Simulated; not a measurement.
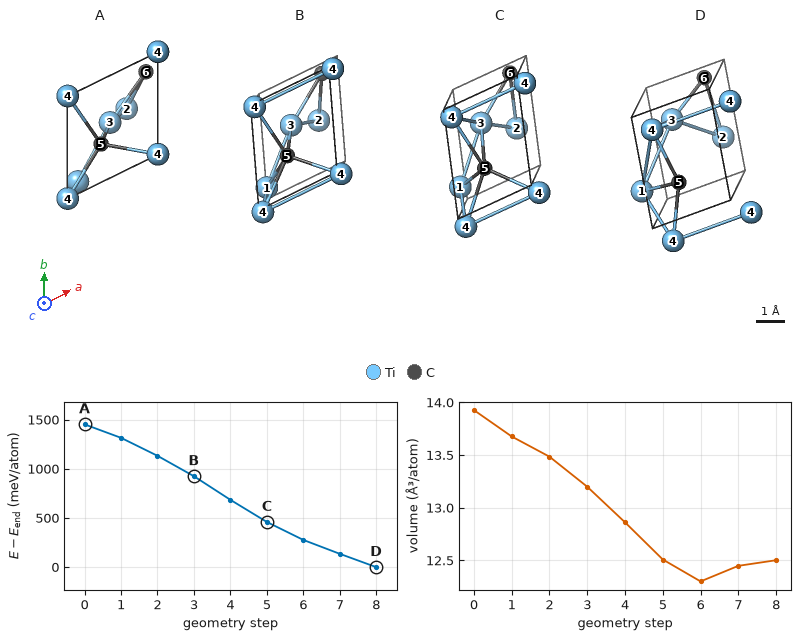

Frames of a relaxation of solid Ti₂C (a generated structure, set up in P1) (coarse preliminary run), marked on the history of the run. Style: ball-and-stick. Shown: the cell of the calculation, reduced to other axes, along the c axis. Lengths and directions refer to the drawn axes.

Level of theory: DFT PBE, scalar-relativistic, plane waves, PAW. Set-up: plane-wave cutoff 420 eV; k-point mesh 6 × 6 × 6; occupations gaussian; smearing width 0.2 eV; no spin polarisation; cell and atoms relaxed; force threshold 0.025 eV/Å; at most 60 steps.

**Describe the path.**

The run was cut off at its time limit before the relaxation converged, so the last structure is only a point on the way. Over 8 geometry steps the energy falls by 1453 meV per atom. Largest force component: 1.1 eV/Å at the start, 1.4 eV/Å at the end. Pressure: −2.57 GPa at the start and 1.66 GPa at the end. The atom that moves furthest relative to the cell is Ti2 (1.02 Å roughly along [1 −1 0]). By element the largest moves are Ti 1.02 Å, C 0.60 Å. The volume changes by −10.2 %, with a 3.837 → 3.067 Å (−20.1 %), b 3.884 → 4.151 Å (+6.9 %), c 6.732 → 6.007 Å (−10.8 %), α 75.1° → 95.6°, β 73.7° → 90.7°, γ 61.3° → 80.3°. Some distances before and after: Ti1–C5 2.805 → 4.531 Å, Ti2–Ti3 4.321 → 2.860 Å, Ti1–Ti4 4.494 → 3.073 Å, Ti1–Ti3 4.436 → 3.060 Å. New near contacts form: Ti1–Ti2 (3.79 → 3.05 Å), Ti1–Ti2 (3.89 → 3.01 Å), Ti1–Ti3 (4.44 → 3.06 Å), Ti1–Ti4 (4.49 → 3.07 Å). Among the angles between lasting bonds that change: Ti2–C6–Ti3 124.9° → 77.2°, Ti1–Ti3–Ti2 116.2° → 157.7°, Ti1–C6–Ti2 178.0° → 138.3°. The space group stays P1 (No. 1). From step 0 to 3: Ti2 moves most (0.42 Å), volume −5.2 %, energy −528 meV per atom. From step 3 to 5: Ti1 moves most (0.28 Å), volume −5.2 %, energy −465 meV per atom. From step 5 to 8: Ti1 moves most (0.53 Å), energy −460 meV per atom.

| step | E − E(0), meV/atom | largest force component, eV/Å | pressure, GPa | volume, Å³/atom |
| --- | --- | --- | --- | --- |
| 0 | 0.00 | 1.0602 | -2.57 | 13.928 |
| 1 | -137.01 | 1.8772 | -1.67 | 13.677 |
| 2 | -319.87 | 1.7217 | -1.80 | 13.486 |
| 3 | -527.85 | 1.2530 | -1.08 | 13.200 |
| 4 | -767.97 | 1.0960 | -0.02 | 12.862 |
| 5 | -993.29 | 1.3492 | 1.70 | 12.509 |
| 6 | -1176.03 | 1.1491 | 3.91 | 12.301 |
| 7 | -1317.36 | 1.5145 | 2.21 | 12.449 |
| 8 | -1452.93 | 1.3698 | 1.66 | 12.503 |

Time and hardware: the PBE cell relaxation behind this (6 atoms in its input) was stopped at its time limit after 7.2 min of wall time on one thread of Arm Neoverse V1, with a peak memory of 0.5 GiB. The command was `dft run input.yaml --threads 1 --pin off --max-ram 2048MiB --backend cpu --events-out ev --progress --plain --runs-dir out`. The host was shared, and the program was a development build.
